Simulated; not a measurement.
# Calculations on Ba₁₆H

## 1. Relaxation

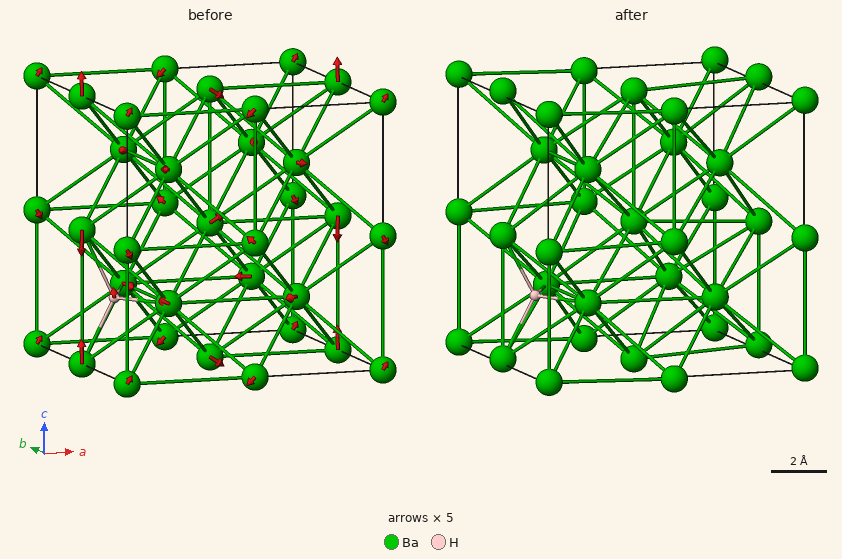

The structure of a defect cell of composition Ba16H before (left) and after (right) a relaxation, at one scale. The red arrows give the displacements, magnified 5 times.

The picture is a ball-and-stick view of the cell of the calculation, seen slightly off an axis.

It is an interstitial H in bcc Ba. The run was meant to prepare an end point of a later path (interstitial hop) calculation, from a guessed geometry.

These are results of DFT PBE-D3(BJ), scalar-relativistic, plane waves, PAW, not measurements. (plane-wave cutoff 420 eV; k-point mesh 2 × 2 × 2; occupations fermi dirac; smearing width 0.05 eV; no spin polarisation; atoms relaxed in a fixed cell; force threshold 0.03 eV/Å; at most 60 steps)

### Summarise the run.

Over 3 geometry steps the energy falls by 0.154 eV per cell of the calculation. Largest force component: 0.36 eV/Å at the start, 0.0033 eV/Å at the end. The atom that moves furthest is a Ba atom (0.20 Å along −c). Largest moves by element: Ba 0.20 Å, H 0.09 Å. The cell stays as it was. Near-neighbour distances that change, for instance: Ba–Ba 5.020 → 4.627 Å, Ba–H 2.896 → 2.635 Å, Ba–Ba 4.347 → 4.131 Å, Ba–H 2.821 → 2.634 Å. Bond angles that change, for instance: Ba–H–Ba 127.4° → 122.9°, Ba–H–Ba 99.0° → 103.2°, Ba–H–Ba 126.1° → 122.7°.

## 2. Relaxation

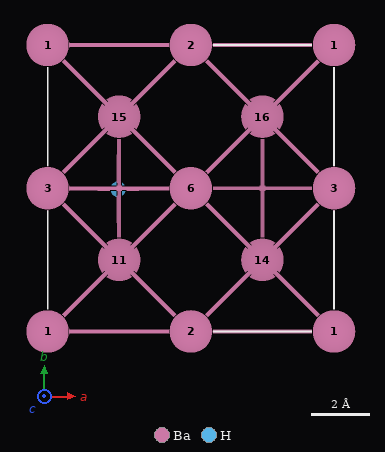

Starting structure of a defect cell of composition Ba$_{16}$H. Style: ball-and-stick. Shown: the cell of the calculation, along the c axis.

It is an interstitial H in bcc Ba. The run was meant to prepare an end point of a later path (interstitial hop) calculation, from a guessed geometry.

All numbers below come from DFT PBE-D3(BJ), scalar-relativistic, plane waves, PAW.

Input
```yaml
crystal:
  lattice:
    - [10.04, 0.0, 0.0]
    - [0.0, 10.04, 0.0]
    - [0.0, 0.0, 10.04]
  atoms:
    - { symbol: Ba, position: [0.0, 0.0, 0.0] }
    - { symbol: Ba, position: [0.5, 0.0, 0.0] }
    - { symbol: Ba, position: [0.0, 0.5, 0.0] }
    - { symbol: Ba, position: [0.0, 0.0, 0.5] }
    - { symbol: Ba, position: [0.25, 0.25, 0.25] }
    - { symbol: Ba, position: [0.5, 0.5, 0.0] }
    - { symbol: Ba, position: [0.5, 0.0, 0.5] }
    - { symbol: Ba, position: [0.75, 0.25, 0.25] }
    - { symbol: Ba, position: [0.0, 0.5, 0.5] }
    - { symbol: Ba, position: [0.25, 0.75, 0.25] }
    - { symbol: Ba, position: [0.25, 0.25, 0.75] }
    - { symbol: Ba, position: [0.5, 0.5, 0.5] }
    - { symbol: Ba, position: [0.75, 0.75, 0.25] }
    - { symbol: Ba, position: [0.75, 0.25, 0.75] }
    - { symbol: Ba, position: [0.25, 0.75, 0.75] }
    - { symbol: Ba, position: [0.75, 0.75, 0.75] }
    - { symbol: H, position: [0.24612289, 0.49673565, 0.12613762] }
basis:
  ecutwfc: 420.0
kpoints:
  mp_grid: { grid: [2, 2, 2] }
hamiltonian:
  xc: pbe
  dispersion: d3bj
scf:
  occupations: { method: fermi_dirac, width: 0.05 }
  lower_state_search: "off"
relax:
  f_tol: 0.03
  max_steps: 60
  adjacent_minimum: "off"
output:
  write_density: true
  write_potential: true
  elf: true
  volumetric_format: npy
```

Run as
```bash
dft run input.yaml --threads 4 --pin off --max-ram 10240MiB --backend cpu --events-out ev --progress --plain --runs-dir out
```

### What does the optimiser find from here?

The largest move is that of Ba6, 0.20 Å along −a. Largest moves by element: Ba 0.20 Å, H 0.05 Å. The lattice vectors keep their values. Among the contacts that change: Ba3–Ba6 5.020 → 4.621 Å, Ba3–Ba10 4.347 → 4.131 Å, Ba6–H17 2.846 → 2.634 Å, Ba10–H17 2.831 → 2.634 Å. Bond angles that change, for instance: Ba5–H17–Ba10 127.3° → 122.8°, Ba3–H17–Ba6 126.4° → 122.6°, Ba6–H17–Ba10 100.0° → 103.3°. After 3 geometry steps the energy has fallen by 0.151 eV per cell of the calculation. The largest force component goes from 0.35 to 0.0039 eV/Å. The run took 42 s on 4 threads of Intel(R) Xeon(R) Platinum 8488C (Sapphire Rapids) (shared host), peak memory 2.8 GiB.

History of the run:

```csv
step,"E − E(0), meV/atom","largest force component, eV/Å"
0,0.00,0.3492
1,-6.47,0.1684
2,-8.39,0.0439
3,-8.88,0.0039
```

Final geometry:

```
CELL_PARAMETERS angstrom
10.04000 0.00000 0.00000
0.00000 10.04000 0.00000
0.00000 0.00000 10.04000
ATOMIC_POSITIONS crystal
Ba 0.00696 0.99981 0.00420
Ba 0.49259 0.99981 0.00420
Ba 0.01965 0.49980 0.99929
Ba 0.99337 0.99981 0.49292
Ba 0.24977 0.26947 0.25093
Ba 0.47986 0.49980 0.99930
Ba 0.50620 0.99981 0.49294
Ba 0.74977 0.25701 0.24583
Ba 0.99219 0.49981 0.51182
Ba 0.24977 0.73012 0.25092
Ba 0.24978 0.24220 0.73820
Ba 0.50737 0.49981 0.51181
Ba 0.74977 0.74262 0.24583
Ba 0.74978 0.24353 0.75722
Ba 0.24978 0.75742 0.73820
Ba 0.74978 0.75610 0.75721
H 0.24973 0.49978 0.12531
```

The end point in the same view:

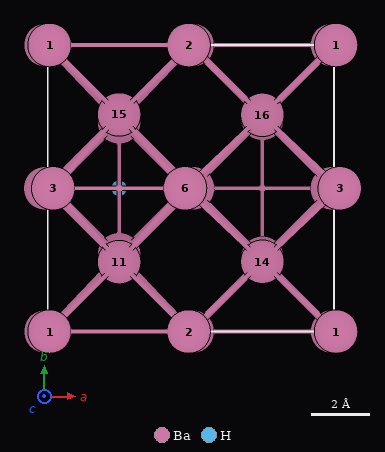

## 3. Path

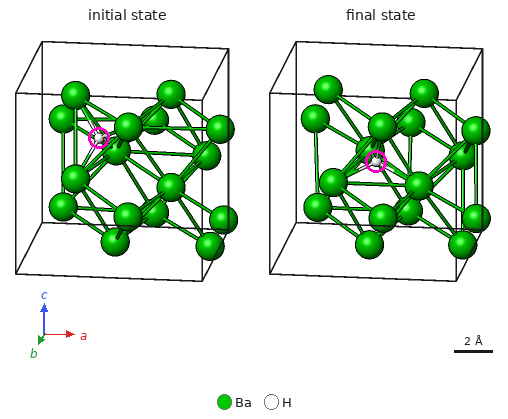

The two relaxed end points of a path for Ba with an interstitial H (17 atoms in the cell). Style: ball-and-stick. Shown: the simulation cell (origin moved), from a free direction. The moving atom is ringed, with any periodic copies. Bonds to atoms that aren't drawn are left out.

Computed with DFT PBE-D3(BJ), scalar-relativistic, plane waves, PAW.

Input file:
```yaml
crystal:
  lattice:
    - [10.04, 0.0, 0.0]
    - [0.0, 10.04, 0.0]
    - [0.0, 0.0, 10.04]
  atoms:
    - { symbol: Ba, position: [0.00411918, 0.00014014, 0.00650332] }
    - { symbol: Ba, position: [0.49314542, 0.0001392, -0.0066036] }
    - { symbol: Ba, position: [-0.00047132, 0.50014445, 0.01909737] }
    - { symbol: Ba, position: [0.00412339, 0.00014117, 0.4924668] }
    - { symbol: Ba, position: [0.2507446, 0.26970596, 0.24946098] }
    - { symbol: Ba, position: [0.51149382, 0.500139, -0.0077785] }
    - { symbol: Ba, position: [0.49315674, 0.00013933, 0.50557521] }
    - { symbol: Ba, position: [0.73864509, 0.2428985, 0.24948116] }
    - { symbol: Ba, position: [-0.00045518, 0.50014456, 0.47978268] }
    - { symbol: Ba, position: [0.25074816, 0.73059383, 0.24946098] }
    - { symbol: Ba, position: [0.24602916, 0.25713154, 0.7494737] }
    - { symbol: Ba, position: [0.51148629, 0.50013939, 0.50673757] }
    - { symbol: Ba, position: [0.73864299, 0.75738044, 0.24948161] }
    - { symbol: Ba, position: [0.75707794, 0.24414157, 0.74948036] }
    - { symbol: Ba, position: [0.2460305, 0.74314445, 0.74947473] }
    - { symbol: Ba, position: [0.75708069, 0.75613379, 0.74948031] }
    - { symbol: H, position: [0.12526356, 0.50015868, 0.24940673] }
basis:
  ecutwfc: 420.0
kpoints:
  mp_grid: { grid: [2, 2, 2] }
hamiltonian:
  xc: pbe
  dispersion: d3bj
scf:
  occupations: { method: fermi_dirac, width: 0.05 }
  lower_state_search: "off"
neb:
  images: 5
  f_tol: 0.05
  initial_path: linear
  max_iterations: 49
  spring: { min: 2.0, max: 10.0 }
  final_atoms:
    - { symbol: Ba, position: [0.00696454, -0.00019036, 0.00419641] }
    - { symbol: Ba, position: [0.49259435, -0.00019122, 0.00419991] }
    - { symbol: Ba, position: [0.01964977, 0.49980235, -0.00070925] }
    - { symbol: Ba, position: [-0.00663475, -0.0001854, 0.49292189] }
    - { symbol: Ba, position: [0.24976539, 0.26947021, 0.25092731] }
    - { symbol: Ba, position: [0.47986201, 0.49980221, -0.00070127] }
    - { symbol: Ba, position: [0.50620357, -0.00018555, 0.49293619] }
    - { symbol: Ba, position: [0.74977332, 0.25700739, 0.2458324] }
    - { symbol: Ba, position: [-0.00780992, 0.49981217, 0.51181937] }
    - { symbol: Ba, position: [0.24976518, 0.73012037, 0.25092171] }
    - { symbol: Ba, position: [0.24977749, 0.24220388, 0.7381977] }
    - { symbol: Ba, position: [0.5073704, 0.49981136, 0.51181403] }
    - { symbol: Ba, position: [0.7497727, 0.74262054, 0.24582922] }
    - { symbol: Ba, position: [0.74978031, 0.24353458, 0.75722381] }
    - { symbol: Ba, position: [0.24977663, 0.75742455, 0.73820224] }
    - { symbol: Ba, position: [0.74978017, 0.7561016, 0.75721332] }
    - { symbol: H, position: [0.24973175, 0.49977697, 0.12531264] }
  order_check: true
```

Command:
```bash
dft run input.yaml --threads 4 --pin off --max-ram 10240MiB --backend cpu --events-out ev --progress --plain --runs-dir out
```

What barrier does the band find between them, and by what path?

The barrier is about 0.126 eV in both directions, with image 3 at the top; the ends have the same energy. The H atom travels furthest, 1.76 Å from end to end, along [1 0 −1], on a path that bends up to 0.25 Å away from the straight line. At the highest image its nearest neighbour (Ba) is 2.61 Å away, against 2.63 Å at the start, and the surrounding atoms stand up to 0.21 Å off the mean of their end positions. The band converged in 5 iterations. The largest component of the band force went from 0.78 to 0.015 eV/Å. The climbing image converged on the top of the path. A check of its curvatures found one unstable direction (−0.65 eV/Å²), as a transition state must have.

Energies of the converged images:

```json
{"image": "0", "path (Å)": "0.00", "E (eV)": "0.000"}
{"image": "1", "path (Å)": "0.57", "E (eV)": "0.046"}
{"image": "2", "path (Å)": "0.89", "E (eV)": "0.103"}
{"image": "3", "path (Å)": "1.17", "E (eV)": "0.126"}
{"image": "4", "path (Å)": "1.45", "E (eV)": "0.102"}
{"image": "5", "path (Å)": "1.77", "E (eV)": "0.046"}
{"image": "6", "path (Å)": "2.34", "E (eV)": "0.000"}
```

The geometry at the top of the path:

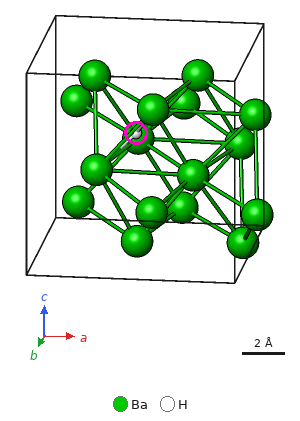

Cost: 8 min on 4 threads of Intel(R) Xeon(R) Platinum 8488C (Sapphire Rapids) (shared host), peak memory 5 GiB.
